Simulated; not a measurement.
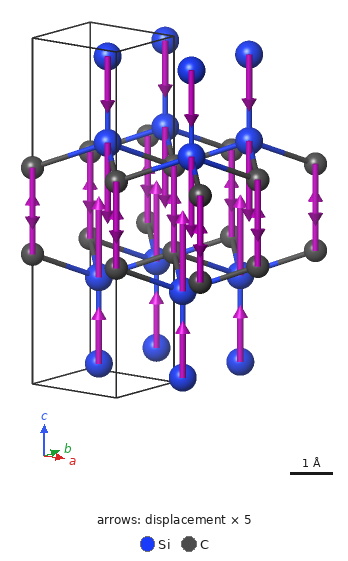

A relaxation of a crystal of Si$_{2}$C (a generated structure, set up in P-3m1) (coarse preliminary run). The starting structure is drawn; purple arrows show the displacements (the part carried along by the change of the cell is left out), 5 times their true length.

A ball-and-stick model of the cell of the calculation, repeated 2 × 2 × 1 with one cell outlined, seen slightly off an axis.

These are results of DFT PBE, scalar-relativistic, plane waves, PAW, not measurements.

Input file:
```yaml
crystal:
  lattice:
    - [3.44077715, 0.0, 0.0]
    - [-1.72038858, 2.97980042, 0.0]
    - [0.0, 0.0, 8.42814835]
  atoms:
    - { symbol: Si, position: [0.33333333, 0.66666667, 0.04166667] }
    - { symbol: Si, position: [0.66666667, 0.33333333, 0.70833333] }
    - { symbol: Si, position: [0.33333333, 0.66666667, 0.29166667] }
    - { symbol: Si, position: [0.66666667, 0.33333333, 0.95833333] }
    - { symbol: C, position: [0.0, 0.0, 0.375] }
    - { symbol: C, position: [0.0, 0.0, 0.625] }
basis:
  ecutwfc: 420
kpoints:
  mp_grid: { grid: [6, 6, 2] }
hamiltonian:
  xc: pbe
scf:
  occupations: { method: gaussian, width: 0.1 }
  lower_state_search: "off"
output:
  forces: true
  stress: true
  eigenvalues: true
relax:
  adjacent_minimum: "off"
  f_tol: 0.04
  max_steps: 70
  cell: { stress_tol: 0.4 }
```

Command:
```bash
dft run input.yaml --threads 1 --pin off --max-ram 2560MiB --backend cpu --events-out ev --progress --plain --runs-dir out
```

Question: Describe the change and its energy.

Answer: The energy falls by 526 meV per atom in 10 accepted moves (13 points after the start). Largest force component: 6.3 eV/Å at the start, 0.014 eV/Å at the end. Pressure: 5.05 GPa at the start and 0.03 GPa at the end. The line search rejected the trial steps at points 7, 9 of the run, counted from 0. At 1 point the geometry stayed and the basis and grid were re-selected for the new cell (energy shift of less than 0.05 meV per atom at most each time). The largest moves relative to the cell, 0.40 Å, are those of Si2 and Si3. Si3 goes along +c. Largest moves by element: Si 0.40 Å, C 0.30 Å. The drawn cell changes as follows: a = b 3.441 → 3.211 Å (−6.7 %), c 8.428 → 8.905 Å (+5.7 %); the volume changes by −8.0 %. Among the contacts that change: C5–C6 2.107 → 1.620 Å, Si1–Si3 2.107 → 2.343 Å, Si1–Si4 2.107 → 2.265 Å, Si2–C6 2.107 → 1.965 Å. New near contacts form: C5–C6 (2.11 → 1.62 Å). Bond angles that change, for instance: Si4–Si1–Si4 109.5° → 90.3°, Si3–Si1–Si4 109.5° → 125.0°. The space group stays P-3m1 (No. 164). The run took 24 s on 1 thread of Arm Neoverse V1, on a shared host, peak memory 0.33 GiB.

Limits of the set-up: the k-point mesh may be coarse for a cell with partly filled bands.
